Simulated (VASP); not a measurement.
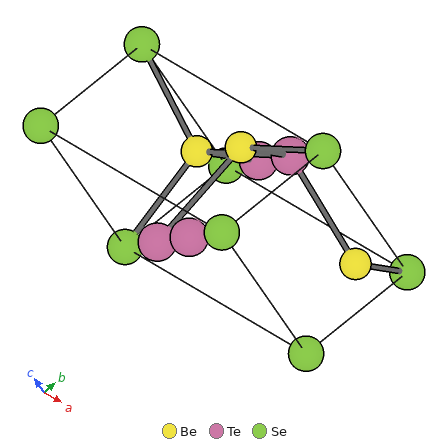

System: Be₃Te₂Se, space group Imm2 (No. 44) (cell built by us, not taken from a database). The picture shows the cell.

Input of the run:
```
  PREC = Accurate
  ENCUT = 520
  EDIFF = 1E-8
  ISMEAR = 0
  SIGMA = 0.03
  LREAL = F
  LASPH = T
  NELM = 80
  ALGO = Fast
  ISIF = 3
  LWAVE = F
  LCHARG = F
  GGA = PE
  KPAR = 8
  IBRION = 6
  NFREE = 2
  POTIM = 0.015
  NSW = 1
```

Launched with:
```bash
cat potpaw_PBE.64/Be/POTCAR potpaw_PBE.64/Te/POTCAR potpaw_PBE.64/Se/POTCAR > POTCAR
cp INCAR.step1 INCAR
mpirun -np 8 vasp_std > vasp.out
cp CONTCAR POSCAR
cp INCAR.step2 INCAR
mpirun -np 8 vasp_std > vasp.out
```

How it was computed, with VASP 6.6.1: plane-wave DFT, no spin polarisation; elastic constants in Voigt order on the axes of the given cell. Level: PBE.

k mesh 6×6×6; occupations Gaussian; smearing width 0.03 eV; potentials VASP PAW PBE potentials, recommended; wave cutoff 520 eV; read at relaxed cell.

The cell shown is the relaxed one, at which the result was read.

Describe the result: the stiffness matrix in Voigt order.

All six eigenvalues of the matrix are positive (the least is 32.5 GPa), so the crystal is mechanically stable. Over all directions E runs from 82 to 126 GPa, a ratio of 1.54. E is 111 GPa along x, 112 GPa along y and 82 GPa along z, and 107 GPa along the body diagonal x + y + z. The Hill averages are K = 62 GPa and G = 44 GPa; K/G = 1.41.

Stiffness matrix C (GPa), Voigt order:
|  | xx | yy | zz | yz | xz | xy |
| --- | --- | --- | --- | --- | --- | --- |
| xx | 126.0 | 18.4 | 39.8 | 0.0 | 0.0 | 0.0 |
| yy | 18.4 | 127.5 | 40.4 | 0.0 | 0.0 | 0.0 |
| zz | 39.8 | 40.4 | 104.0 | 0.0 | 0.0 | 0.0 |
| yz | 0.0 | 0.0 | 0.0 | 53.9 | 0.0 | 0.0 |
| xz | 0.0 | 0.0 | 0.0 | 0.0 | 53.2 | 0.0 |
| xy | 0.0 | 0.0 | 0.0 | 0.0 | 0.0 | 32.5 |

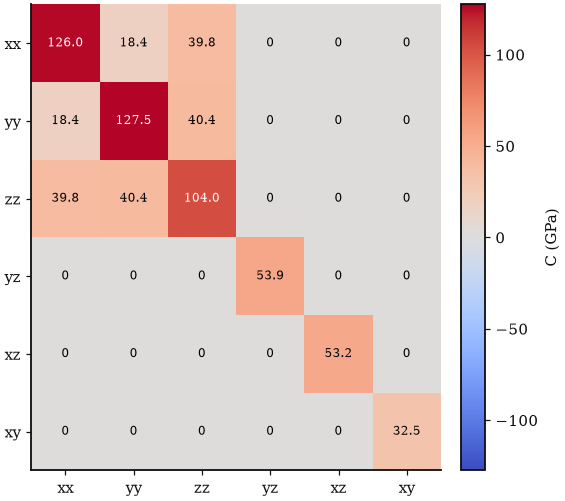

Cost: the PBE elastic-constant run behind this (6 atoms in its input) took 37 min on 8 MPI ranks of Intel Xeon Platinum 8488C (Sapphire Rapids). The host was shared with other jobs, which can slow a run.
